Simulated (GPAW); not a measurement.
# zigzag Co chain, bond 2.576 A: cost and accuracy of the plane-wave cutoff

Wanted: the cheapest choice of the plane-wave cutoff that holds the magnetic results of zigzag Co chain, bond 2.576 A.

Calculated with GPAW 26.7.0; revPBE; plane waves with GPAW's PAW setups, scalar-relativistic.

### 1. Starting point

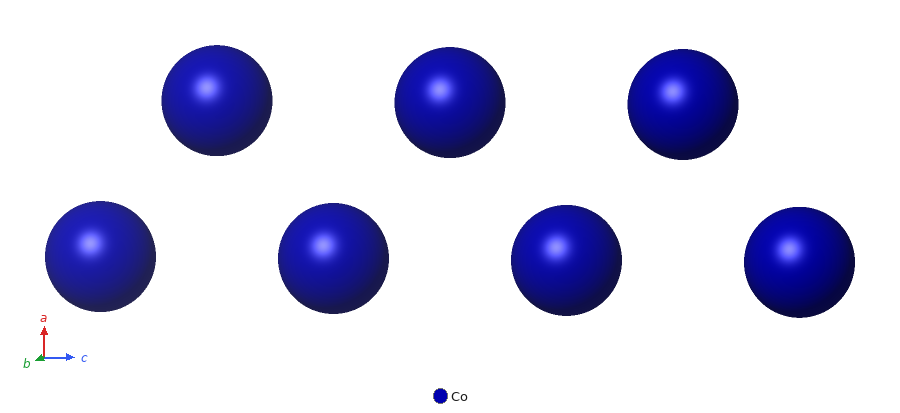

The cell as given, from the side, with the c axis across the page (cobalt blue). 1×1×3 cells are drawn. Some periodic images of atoms are drawn too.

The cell holds 2 atoms: 2 Co. Cell: a = 12.000 Å, b = 12.000 Å, c = 3.091 Å, α = 90.0°, β = 90.0°, γ = 90.0°. model lattice. Vacuum lies along a and b. The structure's axis is c.

### 2. Rung 1 (250 eV), start ferro ++

The ladder starts at a low cutoff and climbs, to see from where on the results stand still.

order1.py reads:

```python
import json
import numpy as np
from ase import Atoms
from ase.parallel import paropen, parprint
from gpaw import GPAW

atoms = Atoms(['Co', 'Co'],
    cell=[[12.0, 0.0, 0.0],
         [0.0, 12.0, 0.0],
         [0.0, 0.0, 3.0912]],
    scaled_positions=[[0.41413333, 0.5, 0.0],
         [0.58586667, 0.5, 0.5]],
    pbc=True,
    magmoms=[2.0, 2.0])
atoms.calc = GPAW(mode={'name': 'pw', 'ecut': 250},
    xc='revPBE',
    kpts={'size': (1, 1, 10), 'gamma': True},
    occupations={'name': 'marzari-vanderbilt', 'width': 0.01},
    convergence={'density': 0.001, 'energy': 1e-05},
    maxiter=200,
    symmetry={'tolerance': 1e-4},
    txt='order1.txt')
e = atoms.get_potential_energy(force_consistent=True)
res = {'free_energy': e, 'energy_sigma0': atoms.get_potential_energy(), 'fermi_energy': atoms.calc.get_fermi_level()}
res['moments'] = atoms.get_magnetic_moments().tolist()
res['total'] = atoms.get_magnetic_moment()
parprint('site moments (muB):', np.round(res['moments'], 3))
parprint(f"total moment: {res['total']:.3f} muB")
parprint(f'free energy: {e:.6f} eV')
atoms.calc.write('order1.gpw')
with paropen('results.json', 'w') as f:
    json.dump(res, f)
```

Started as:

```
$ OMP_NUM_THREADS=1 python3 order1.py > order1.log
```

What it wrote:

```text
site moments (muB): [2.127 2.127]
total moment: 4.733 muB
free energy: -8.446290 eV

--- order1.txt ---
Input parameters:
  mode=PW(ecut=250),
  convergence={'density': 0.001, 'energy': 1e-05},
  kpts=MonkhorstPack(size=(1, 1, 10), gamma=True),
  maxiter=200,
  occupations=Occupations(name='marzari-vanderbilt', width=0.01),
  symmetry=Symmetry(tolerance=0.0001),
  xc=XC(name='revPBE')

Diagonalizing LCAO Hamiltonian
Converting LCAO to pw mode
        .----------------------------.
       /|                            |
      / |                            |
     /  |                            |
    /   .----------------------------.
   /   /             Co             /
  /   /                            /
 *   /                            /
 |  /            Co              /
 | /                            /
 |/                            /
 *----------------------------*

Atoms  # Å, Bohr magnetons
|   | symbol |        x |        y |        z |    initial magnetic moments |
|---|--------|----------|----------|----------|-----------------------------|
| 0 |     Co | 4.969600 | 6.000000 | 0.000000 | ( 0.0000,  0.0000,  2.0000) |
| 1 |     Co | 7.030400 | 6.000000 | 1.545600 | ( 0.0000,  0.0000,  2.0000) |

Unit cell  # Å
| periodic |         x |         y |        z |   lengths |    angles |
|----------|-----------|-----------|----------|-----------|-----------|
|      yes | 12.000000 |  0.000000 | 0.000000 | 12.000000 | 90.000000 |
|      yes |  0.000000 | 12.000000 | 0.000000 | 12.000000 | 90.000000 |
|      yes |  0.000000 |  0.000000 | 3.091200 |  3.091200 | 90.000000 |

Number of symmetries: 4

BZ-sampling:
  Number of BZ points: 10
  Number of IBZ points: 6

  Monkhorst-Pack size: [1, 1, 10]
  Monkhorst-Pack shift: [0.0, 0.0, 0.05]

Plane wave coefficients: 4080
Cutoff: 250.0 eV

Spin-components: 2 (collinear spins)
Bands:           18
Projectors:      12
Spin-degeneracy: 1
Datatype:        complex128

Parallelization:
  kpt:    1
  domain: 1
  band:   1

Density:
  Valence electrons: 18.0
  Components: 2
  Grid points: [45 45 12]
  Charge: 0.0  # |e|

Potential:
  Grid points: [45 45 12]

[... setups left out ...]
Reference energy: -75813.188499  # eV

eigensolver:
  PPCG
  Converge bands: occupied
  niter=2

density mixing:
  MSR1-Mixer
  Pratt-step length: 0.05
  Maximum mixing coefficient: 0.75
  Old densities: 10
  SVD Regularization: 0.005
  Good broyden scale: 1.0
  Trust region scale: 1.0
  Backstep threshold: 4.0
  History deletion threshold: 6.0
  Fourier metric: weight=20.0, sigma=0.015

occupation numbers:
  Marzari-Vanderbilt:
    width: 0.0100  # eV

poisson solver:
  ecut: 2000.0  # eV

xc functional:
  name: revPBE with 2 nearest neighbor stencil

convergence criteria:
- Maximum integral of absolute [dens]ity change: 0.001 electrons / valence electron
- Maximum [total energy] change in last 3 cyles: 1e-05 eV / valence electron
- Maximum integral of absolute [eigenst]ate change: 4e-08 eV^2 / valence electron
maximum number of iterations: 200

SCF iterations
|iter     |      energy | eigst |  dens |  magmom |
|---------|-------------|-------|-------|---------|
|iter:   1|       0s |  -10.207818 | -0.78 |       |  +4.0067|
|iter:   2|       1s |   -9.368877 | -1.64 | -0.69 |  +3.9764|
|iter:   3|       2s |   -8.177827 | -0.83 | -0.81 |  +4.0491|
|iter:   4|       4s |   -8.207151 | -1.99 | -1.13 |  +4.1340|
|iter:   5|       5s |   -8.265939 | -2.98 | -1.20 |  +4.2179|
|iter:   6|       6s |   -8.395719 | -2.47 | -1.27 |  +4.3597|
|iter:   7|       7s |   -8.431007 | -2.55 | -1.03 |  +4.3300|
|iter:   8|       8s |   -8.381985 | -2.53 | -0.78 |  +4.4289|
|iter:   9|       9s |   -8.417776 | -2.45 | -1.50 |  +4.5157|
|iter:  10|      10s |   -8.432825 | -2.78 | -1.38 |  +4.6153|
|iter:  11|      11s |   -8.443285 | -3.65 | -1.86 |  +4.6234|
|iter:  12|      12s |   -8.445415 | -3.68 | -1.95 |  +4.6773|
|iter:  13|      13s |   -8.445571 | -4.01 | -2.14 |  +4.6451|
|iter:  14|      14s |   -8.445772 | -4.13 | -1.83 |  +4.6843|
|iter:  15|      16s |   -8.445951 | -5.10 | -2.42 |  +4.6957|
|iter:  16|      17s |   -8.446503 | -4.21 | -2.37 |  +4.7283|
|iter:  17|      18s |   -8.446101 | -4.85 | -1.92 |  +4.7234|
|iter:  18|      19s |   -8.446245 | -4.89 | -2.87 |  +4.7395|
|iter:  19|      20s |   -8.446216c| -5.33 | -2.49 |  +4.7300|
|iter:  20|      21s |   -8.446259c| -5.51 | -2.86 |  +4.7401|
|iter:  21|      22s |   -8.446276c| -5.92 | -3.34c|  +4.7445|
|iter:  22|      23s |   -8.446283c| -6.96 | -3.14c|  +4.7439|
|iter:  23|      24s |   -8.446289c| -5.83 | -3.02c|  +4.7392|
|iter:  24|      25s |   -8.446281c| -6.05 | -2.86 |  +4.7429|
|iter:  25|      27s |   -8.446288c| -6.30 | -3.52c|  +4.7388|
|iter:  26|      28s |   -8.446290c| -7.31 | -3.43c|  +4.7376|
|iter:  27|      29s |   -8.446290c| -6.39 | -3.29c|  +4.7346|
|iter:  28|      30s |   -8.446290c| -7.38 | -3.43c|  +4.7349|
|iter:  29|      31s |   -8.446290c| -7.38 | -3.80c|  +4.7336|
|iter:  30|      32s |   -8.446290c| -7.66c| -3.97c|  +4.7325|

Converged in 30 steps
Energy contributions relative to reference atoms: (reference = -75813.188499)

Energy contributions:
  Kinetic:           7.720875
  Coulomb:          -3.925830
  Zero:              0.654958
  External:          0.000000
  Xc:              -12.896071
  Entropy:          -0.000222
  Spinorbit:         0.000000
  ----------------------------
  Free energy:      -8.446290
  Extrapolated:     -8.446290

dipole moment: (-0.000156, -0.000010, -8.249582)  # |e|*Ang

Total magnetic moment: (0.000000, 0.000000, 4.732537)

Local magnetic moments
|        x |        y |        z |
|----------|----------|----------|
| 0.000000 | 0.000000 | 2.126785 |  # Co   0
| 0.000000 | 0.000000 | 2.126768 |  # Co   1

Fermi level: -3.366
Eigenvalues  # (at kpt = [0.000, 0.000, 0.000])
| band index |      eig [eV] | occ [0-1] |      eig [eV] | occ [0-1] |
|------------|---------------|-----------|---------------|-----------|
|          0 |        -7.201 |     1.000 |        -6.849 |     1.000 |
|          1 |        -6.699 |     1.000 |        -4.889 |     1.000 |
|          2 |        -5.981 |     1.000 |        -4.131 |     1.000 |
|          3 |        -5.962 |     1.000 |        -3.979 |     1.000 |
|          4 |        -5.642 |     1.000 |        -3.740 |     1.000 |
|          5 |        -5.618 |     1.000 |        -3.450 |     1.000 |
|          6 |        -5.394 |     1.000 |        -3.162 |     0.000 |
|          7 |        -5.354 |     1.000 |        -2.832 |     0.000 |
|          8 |        -5.013 |     1.000 |        -2.815 |     0.000 |
|          9 |        -4.905 |     1.000 |        -2.813 |     0.000 |
|         10 |        -4.752 |     1.000 |        -2.738 |     0.000 |
|         11 |        -3.997 |     1.000 |        -2.463 |     0.000 |
|         12 |        -1.709 |     0.000 |        -1.507 |     0.000 |
|         13 |        -1.246 |     0.000 |        -0.693 |     0.000 |
|         14 |         0.423 |     0.000 |         0.545 |     0.000 |
|         15 |         0.446 |     0.000 |         0.835 |     0.000 |
|         16 |         1.086 |     0.000 |         1.253 |     0.000 |
|         17 |         1.258 |     0.000 |         1.440 |     0.000 |

No gap
No difference between direct/indirect transitions
```

The job ended after 37 s (1 MPI rank of Intel Xeon Platinum 8488C (Sapphire Rapids), shared host; peak memory 0.2 GiB).

Spin moment in the augmentation sphere by atom:

| atom | spin moment in the augmentation sphere (μB) |
| --- | --- |
| Co1 | 2.13 |
| Co2 | 2.13 |

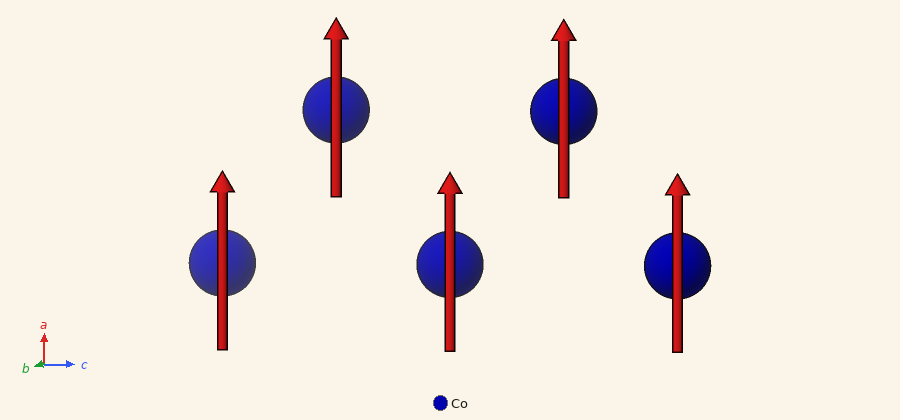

Spin moment in the augmentation sphere as arrows, the longest 2.13 μB. Up and down stand for the sign. Arrows give size and sign along the axis of quantisation, drawn up and down the page. 1×1×2 cells are drawn. Some periodic images of atoms are drawn too.

Read from the output:

| Quantity | Value |
| --- | --- |
| magnetization | 4.733 μB |
| final state | ferromagnetic |

After 30 cycles the largest moment stands at 2.13 μB.

### 3. Rung 1 (250 eV), start antiferro +-

The second start gives the energy difference between the two end states, the quantity that is followed up the ladder.

order2.py is the script of step 2 with these lines changed:

```diff
@@ -13,3 +13,3 @@
     pbc=True,
-    magmoms=[2.0, 2.0])
+    magmoms=[2.0, -2.0])
 atoms.calc = GPAW(mode={'name': 'pw', 'ecut': 250},
@@ -21,3 +21,3 @@
     symmetry={'tolerance': 1e-4},
-    txt='order1.txt')
+    txt='order2.txt')
 e = atoms.get_potential_energy(force_consistent=True)
@@ -29,3 +29,3 @@
 parprint(f'free energy: {e:.6f} eV')
-atoms.calc.write('order1.gpw')
+atoms.calc.write('order2.gpw')
 with paropen('results.json', 'w') as f:
```

Started as:

```
$ OMP_NUM_THREADS=1 python3 order2.py > order2.log
```

What it wrote:

```text
site moments (muB): [ 1.947 -1.947]
total moment: 0.000 muB
free energy: -8.126855 eV

--- order2.txt ---
Input parameters:
  mode=PW(ecut=250),
  convergence={'density': 0.001, 'energy': 1e-05},
  kpts=MonkhorstPack(size=(1, 1, 10), gamma=True),
  maxiter=200,
  occupations=Occupations(name='marzari-vanderbilt', width=0.01),
  symmetry=Symmetry(tolerance=0.0001),
  xc=XC(name='revPBE')

Diagonalizing LCAO Hamiltonian
Converting LCAO to pw mode
        .----------------------------.
       /|                            |
      / |                            |
     /  |                            |
    /   .----------------------------.
   /   /             Co             /
  /   /                            /
 *   /                            /
 |  /            Co              /
 | /                            /
 |/                            /
 *----------------------------*

Atoms  # Å, Bohr magnetons
|   | symbol |        x |        y |        z |    initial magnetic moments |
|---|--------|----------|----------|----------|-----------------------------|
| 0 |     Co | 4.969600 | 6.000000 | 0.000000 | ( 0.0000,  0.0000,  2.0000) |
| 1 |     Co | 7.030400 | 6.000000 | 1.545600 | ( 0.0000,  0.0000, -2.0000) |

Number of symmetries: 4

BZ-sampling:
  Number of BZ points: 10
  Number of IBZ points: 6

  Monkhorst-Pack size: [1, 1, 10]
  Monkhorst-Pack shift: [0.0, 0.0, 0.05]

Plane wave coefficients: 4080
Cutoff: 250.0 eV

Spin-components: 2 (collinear spins)
Bands:           15
Projectors:      12
Spin-degeneracy: 1
Datatype:        complex128

Parallelization:
  kpt:    1
  domain: 1
  band:   1

Density:
[...]
|iter:  29|      29s |   -8.126855c| -7.17 | -3.53c|  +0.0003|
|iter:  30|      30s |   -8.126855c| -7.76c| -3.52c|  +0.0001|

Converged in 30 steps
Energy contributions relative to reference atoms: (reference = -75813.188499)

Energy contributions:
  Kinetic:          13.594247
  Coulomb:          -8.125053
  Zero:              0.642910
  External:          0.000000
  Xc:              -14.239122
  Entropy:           0.000163
  Spinorbit:         0.000000
  ----------------------------
  Free energy:      -8.126855
  Extrapolated:     -8.126855

dipole moment: (0.000025, -0.000010, -8.231392)  # |e|*Ang

Total magnetic moment: (0.000000, 0.000000, 0.000081)

Local magnetic moments
|        x |        y |         z |
|----------|----------|-----------|
| 0.000000 | 0.000000 |  1.946969 |  # Co   0
| 0.000000 | 0.000000 | -1.946905 |  # Co   1

Fermi level: -3.134
Eigenvalues  # (at kpt = [0.000, 0.000, 0.000])
| band index |      eig [eV] | occ [0-1] |      eig [eV] | occ [0-1] |
|------------|---------------|-----------|---------------|-----------|
|          0 |        -6.870 |     1.000 |        -6.870 |     1.000 |
|          1 |        -5.941 |     1.000 |        -5.940 |     1.000 |
|          2 |        -5.485 |     1.000 |        -5.485 |     1.000 |
|          3 |        -5.205 |     1.000 |        -5.205 |     1.000 |
|          4 |        -4.814 |     1.000 |        -4.814 |     1.000 |
[...]
|         11 |        -2.243 |     0.000 |        -2.243 |     0.000 |
|         12 |        -1.567 |     0.000 |        -1.567 |     0.000 |
|         13 |        -0.851 |     0.000 |        -0.852 |     0.000 |
|         14 |         0.699 |     0.000 |         0.699 |     0.000 |

Gap: 0.061 eV
Transition (v -> c):
  (s=0, k=0, n=8, [0.00, 0.00, 0.00]) -> (s=1, k=2, n=9, [0.00, 0.00, 0.20])
Direct/indirect transitions are different
Direct gap: 0.283 eV
Transition at: (s=0->1, k=1, n=8, [0.00, 0.00, 0.10])
```

Wall time 34 s (1 MPI rank); peak memory 0.2 GiB.

Spin moment in the augmentation sphere by atom:

```
atom  spin moment in the augmentation sphere (μB)
 Co1                                         1.95
 Co2                                        -1.95
```

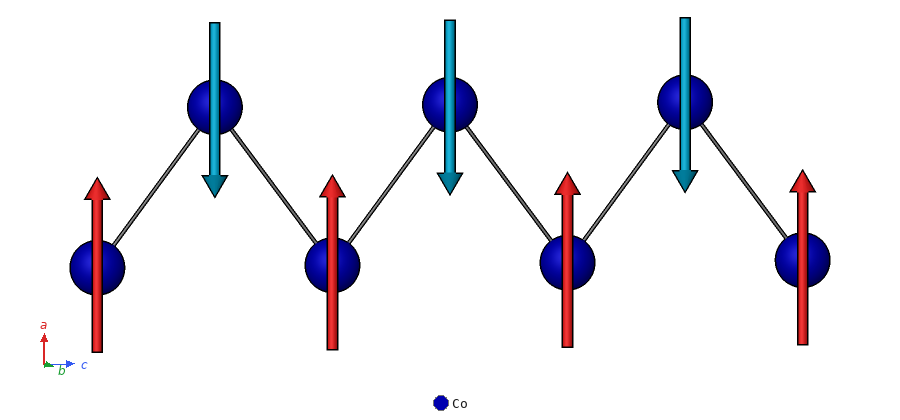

Spin moment in the augmentation sphere as arrows, the longest 1.95 μB. Up and down stand for the sign. Arrows give size and sign along the axis of quantisation, drawn up and down the page. The two directions have two colours. 1×1×3 cells are drawn. Some periodic images of atoms are drawn too.

This step gave:

```
magnetization : 0 μB
final state   : antiferromagnetic
```

This start lies +159.7 meV a seeded atom from the first; its largest moment is 1.95 μB.

### 4. Rung 2 (325 eV), start ferro ++

order1.py is the script of step 2 with these lines changed:

```diff
@@ -14,3 +14,3 @@
     magmoms=[2.0, 2.0])
-atoms.calc = GPAW(mode={'name': 'pw', 'ecut': 250},
+atoms.calc = GPAW(mode={'name': 'pw', 'ecut': 325},
     xc='revPBE',
```

Started as:

```
$ OMP_NUM_THREADS=1 python3 order1.py > order1.log
```

What it wrote:

```text
site moments (muB): [2.143 2.143]
total moment: 4.800 muB
free energy: -9.378139 eV

--- order1.txt ---
Input parameters:
  mode=PW(ecut=325),
  convergence={'density': 0.001, 'energy': 1e-05},
  kpts=MonkhorstPack(size=(1, 1, 10), gamma=True),
  maxiter=200,
  occupations=Occupations(name='marzari-vanderbilt', width=0.01),
  symmetry=Symmetry(tolerance=0.0001),
  xc=XC(name='revPBE')

Diagonalizing LCAO Hamiltonian
[...]
|          3 |        -6.027 |     1.000 |        -4.031 |     1.000 |
|          4 |        -5.744 |     1.000 |        -3.793 |     1.000 |
[...]
|         14 |         0.442 |     0.000 |         0.668 |     0.000 |
|         15 |         0.539 |     0.000 |         0.850 |     0.000 |
|         16 |         1.167 |     0.000 |         1.394 |     0.000 |
|         17 |         1.337 |     0.000 |         1.575 |     0.000 |

No gap
No difference between direct/indirect transitions


[key lines of the parts left out:]
Free energy:      -9.378139
Converged in 145 steps
dipole moment: (0.000058, -0.000010, -8.231324)  # |e|*Ang
Fermi level: -3.405
```

The job ended after 3.2 min (1 MPI rank; peak memory 0.25 GiB).

This step gave:

| Property | Result |
| --- | --- |
| magnetization | 4.800 μB |
| final state | ferromagnetic |
| largest moment | 2.143 μB |

The largest moment moves by +0.02 μB from rung 1, at 5.2 times its CPU time.

### 5. Rung 2 (325 eV), start antiferro +-

order2.py is the script of step 3 with these lines changed:

```diff
@@ -14,3 +14,3 @@
     magmoms=[2.0, -2.0])
-atoms.calc = GPAW(mode={'name': 'pw', 'ecut': 250},
+atoms.calc = GPAW(mode={'name': 'pw', 'ecut': 325},
     xc='revPBE',
```

Started as:

```
$ OMP_NUM_THREADS=1 python3 order2.py > order2.log
```

What it wrote:

```text
site moments (muB): [ 1.948 -1.948]
total moment: 0.000 muB
free energy: -9.060552 eV

--- order2.txt ---
Input parameters:
  mode=PW(ecut=325),
  convergence={'density': 0.001, 'energy': 1e-05},
  kpts=MonkhorstPack(size=(1, 1, 10), gamma=True),
  maxiter=200,
  occupations=Occupations(name='marzari-vanderbilt', width=0.01),
  symmetry=Symmetry(tolerance=0.0001),
  xc=XC(name='revPBE')

Diagonalizing LCAO Hamiltonian
[...]
|         11 |        -2.239 |     0.000 |        -2.239 |     0.000 |
|         12 |        -1.571 |     0.000 |        -1.571 |     0.000 |
|         13 |        -0.844 |     0.000 |        -0.844 |     0.000 |
|         14 |         0.717 |     0.000 |         0.717 |     0.000 |

Gap: 0.059 eV
Transition (v -> c):
  (s=1, k=0, n=8, [0.00, 0.00, 0.00]) -> (s=1, k=2, n=9, [0.00, 0.00, 0.20])
Direct/indirect transitions are different
Direct gap: 0.283 eV
Transition at: (s=1->0, k=1, n=8, [0.00, 0.00, 0.10])


[key lines of the parts left out:]
Free energy:      -9.060552
Converged in 28 steps
dipole moment: (-0.000035, -0.000010, -8.210663)  # |e|*Ang
Fermi level: -3.130
```

Run time: 37 s. Hardware: 1 MPI rank; peak memory 0.24 GiB.

This step gave:

```
magnetization  : 0 μB
final state    : antiferromagnetic
largest moment : 1.948 μB
```

This start lies +158.8 meV a seeded atom from the first, a change of -0.9 meV since rung 1; its largest moment is 1.95 μB.

### 6. Rung 3 (400 eV), start ferro ++

order1.py is the script of step 4 with these lines changed:

```diff
@@ -14,3 +14,3 @@
     magmoms=[2.0, 2.0])
-atoms.calc = GPAW(mode={'name': 'pw', 'ecut': 325},
+atoms.calc = GPAW(mode={'name': 'pw', 'ecut': 400},
     xc='revPBE',
```

Started as:

```
$ OMP_NUM_THREADS=1 python3 order1.py > order1.log
```

What it wrote:

```text
gpaw.KohnShamConvergenceError

--- order1.txt ---
Input parameters:
  mode=PW(ecut=400),
  convergence={'density': 0.001, 'energy': 1e-05},
  kpts=MonkhorstPack(size=(1, 1, 10), gamma=True),
  maxiter=200,
  occupations=Occupations(name='marzari-vanderbilt', width=0.01),
  symmetry=Symmetry(tolerance=0.0001),
  xc=XC(name='revPBE')

Diagonalizing LCAO Hamiltonian
Converting LCAO to pw mode
        .----------------------------.
       /|                            |
      / |                            |
     /  |                            |
[...]
[... 180 iterations left out ...]
|iter: 191|     329s |   -9.557405 | -3.91 | -2.72 |  +4.7799|
|iter: 192|     331s |   -9.557286 | -4.79 | -2.56 |  +4.7862|
|iter: 193|     333s |   -9.557260c| -5.72 | -2.67 |  +4.7863|
|iter: 194|     334s |   -9.557197c| -5.23 | -2.66 |  +4.7899|
|iter: 195|     336s |   -9.557191c| -4.18 | -2.65 |  +4.7972|
|iter: 196|     338s |   -9.557148c| -4.76 | -2.66 |  +4.8080|
|iter: 197|     340s |   -9.557027c| -4.49 | -2.61 |  +4.8217|
|iter: 198|     341s |   -9.557174c| -4.33 | -2.59 |  +4.8055|
|iter: 199|     343s |   -9.557251 | -4.36 | -2.69 |  +4.7846|
|iter: 200|     345s |   -9.557047 | -4.16 | -2.65 |  +4.8056|
```

Wall time 5.8 min (1 MPI rank); peak memory 0.3 GiB.

The run stopped without converging, so none of its numbers is a property of the system.

A smaller mixing step or another start is the usual next try.

(Part 1 of 2 ends here.)

[Logs and program files are shortened in this print: banners, set-up blocks, solver, clock and traceback lines can be left out without a mark of their own.]

[Logs are printed without paths, hosts, clocks, repeated set-up lines and the standing remarks that a program may print on its own settings, such as how far it seeks lower states.]

[Hosts, paths, dates, database ids (printed as entryN), source tags and the programs' standing remarks are cut or masked in the printed files.]

[Where a cell is said to come from a database of computed structures, the database is the Materials Project.]
